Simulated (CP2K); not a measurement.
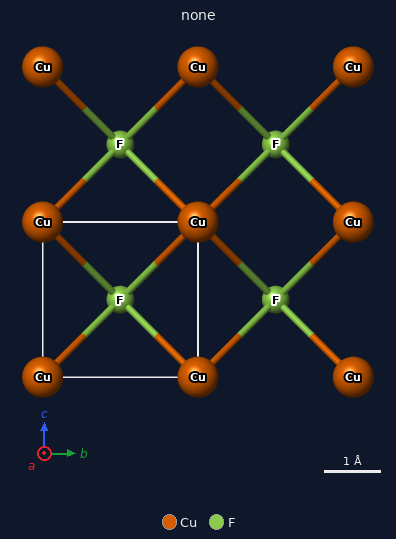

Solid CuF (a generated structure, set up in P4/mmm), relaxed (cell and atoms) with several dispersion corrections. The picture shows the result with none. The picture is a ball-and-stick view of the cell of the calculation, repeated 1 × 2 × 2 with one cell outlined, seen along the a axis.

Computed with CP2K 2026.2: PBE, GTH-PBE with UZH-DZVP basis. Settings: k-point mesh 8 × 8 × 6; occupations fermi-dirac; smearing width 0.05 eV; optimiser BFGS; no spin polarisation.

```
dispersion correction  volume (Å³/atom)  a (Å)  c (Å)
                 none            11.038  2.806  2.803
                   D3            10.629  2.772  2.767
                   D2            10.758  2.785  2.775
               D3(BJ)                 ?      ?      ?
```

Estimate the missing row from the others, and compare with the calculation.

Answer. With D3(BJ) the volume falls between D3 (10.629) and D2 (10.758). The calculation gives 10.633 Å³/atom (a = 2.772 Å, c = 2.767 Å). In order of volume: D3 ≈ D3(BJ) < D2 < none; the spread is 3.8 %.

Whether another phase lies lower wasn't checked.

Wall times with 2 atoms in the input: PBE+D2 cell relaxation, 10 min; PBE+D3 cell relaxation, 11 min; PBE cell relaxation, 12 min; PBE+D3(BJ) cell relaxation, 12 min. They ran on one thread of Intel Xeon Platinum 8375C (Ice Lake). Each time covers all that its run computed. The hosts were shared with other jobs, which can slow a run.
